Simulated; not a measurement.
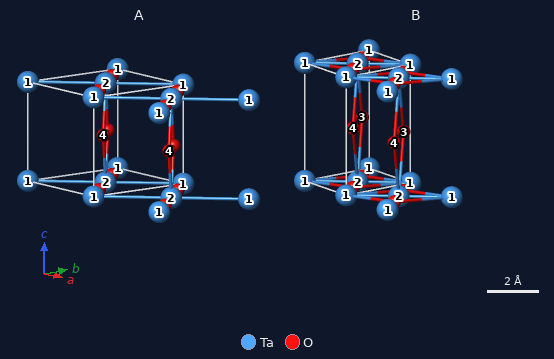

Two geometries of crystalline TaO₂ (a generated structure, set up in Cmmm) (coarse preliminary run), drawn at one scale. One is the start of a relaxation, the other its converged end. The picture is a ball-and-stick view of the cell of the calculation, repeated 2 × 1 × 1 with one cell outlined, seen slightly off an axis.

The calculation used an electronic-structure code, DFT PBE, scalar-relativistic, plane waves, PAW. Set-up: plane-wave cutoff 420 eV; k-point mesh 6 × 6 × 4; occupations gaussian; smearing width 0.1 eV; no spin polarisation; cell and atoms relaxed; force threshold 0.04 eV/Å; at most 70 steps.

Which one is relaxed?

Answer. Structure A is the relaxed one. The largest moves relative to the cell, 0.86 Å, are those of O atoms. Ta stays in place. Cell: a = b 4.287 → 4.998 Å (+16.6 %), c 4.681 → 3.927 Å (−16.1 %), γ 121.8° → 104.2°. Volume +30.1 %. Some distances before and after: O–O 3.057 → 1.500 Å, O–Ta 2.613 → 3.706 Å, Ta–Ta 2.084 → 3.071 Å, O–Ta 2.796 → 2.102 Å. Among the angles between lasting bonds that change: Ta–O–Ta 113.7° → 138.2°. The space group stays Cmmm (No. 65). Over 20 accepted moves (25 points after the start) the energy falls by 3399 meV per atom. The largest force component goes from 24 to 0.0011 eV/Å. The pressure goes from 96.72 to 0.07 GPa. The line search rejected the trial steps at points 8, 22 of the run, counted from 0. The SCF was repeated 3 times at an unchanged geometry on a basis and grid sized afresh for the cell, which shifted the energy by 161 meV per atom at most.

Timing: a run of the PBE cell relaxation behind this (6 atoms in its input) took 2.8 min (wall time) on one thread of Intel Xeon Platinum 8259CL (Skylake/Cascade Lake), with a peak memory of 0.46 GiB. The command was `dft run input.yaml --threads 1 --pin off --max-ram 2560MiB --backend cpu --events-out ev --progress --plain --runs-dir out`. The host was shared, and the program was a development build.
